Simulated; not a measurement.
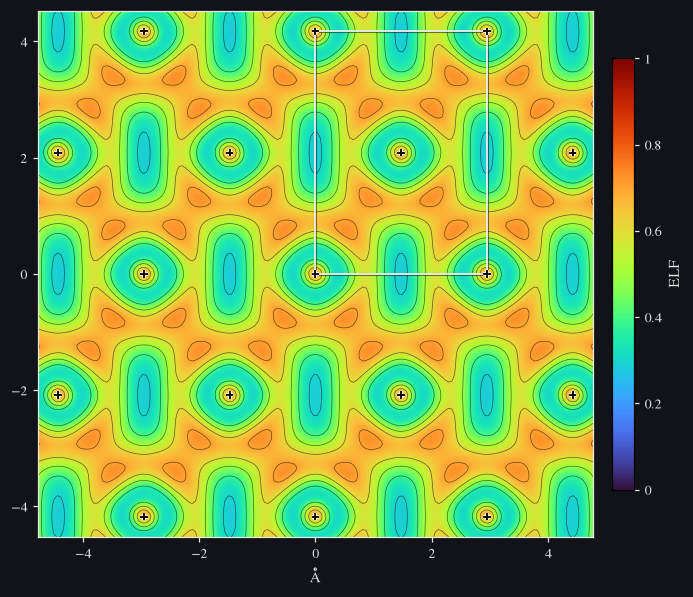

The electron localisation function on a plane through atoms (crosses mark nuclei in the plane).

Theory: DFT, PBE, plane waves (420 eV) with PAW, scalar-relativistic.

Candidates:
A. Ru, a = 2.97 Å, b = 2.97 Å, c = 2.97 Å, α = 90.00°, β = 90.00°, γ = 90.00°. Space group Im-3m; set up as Ru, bcc; a generated structure, not necessarily the stable one; changed on purpose from its base cell (volume × 0.92); computed pressure about 28 GPa in this cell; computed without spin polarisation.
B. Al, a = 2.72 Å, b = 2.72 Å, c = 2.72 Å, α = 90.00°, β = 90.00°, γ = 90.00°. Space group Pm-3m; set up as Al, simple cubic; a generated structure, not necessarily the stable one; a base cell at its own volume; computed without spin polarisation.
C. Si, a = 2.95 Å, b = 2.95 Å, c = 2.95 Å, α = 90.00°, β = 90.00°, γ = 90.00°. Space group Im-3m; set up as Si, bcc; a generated structure, not necessarily the stable one; changed on purpose from its base cell (volume × 0.88); computed pressure about 16 GPa in this cell.

**Which system is this?**

Candidate C: Si on the (011̄) plane of the conventional cell, which holds Si. Si–Si (2.56 Å): the ELF peaks at about 0.75 between the atoms.

Cost: 3 timed runs behind this (PBE equation of state) took 1.9 to 3 s of wall time each, on one thread of Intel Xeon Platinum 8259CL (Skylake/Cascade Lake). Launch command: `dft run input.yaml --threads 1 --pin off --max-ram 3584MiB --backend cpu --events-out ev --progress --plain --runs-dir out`. The hosts were shared, so the times are rough. The program was a development build.
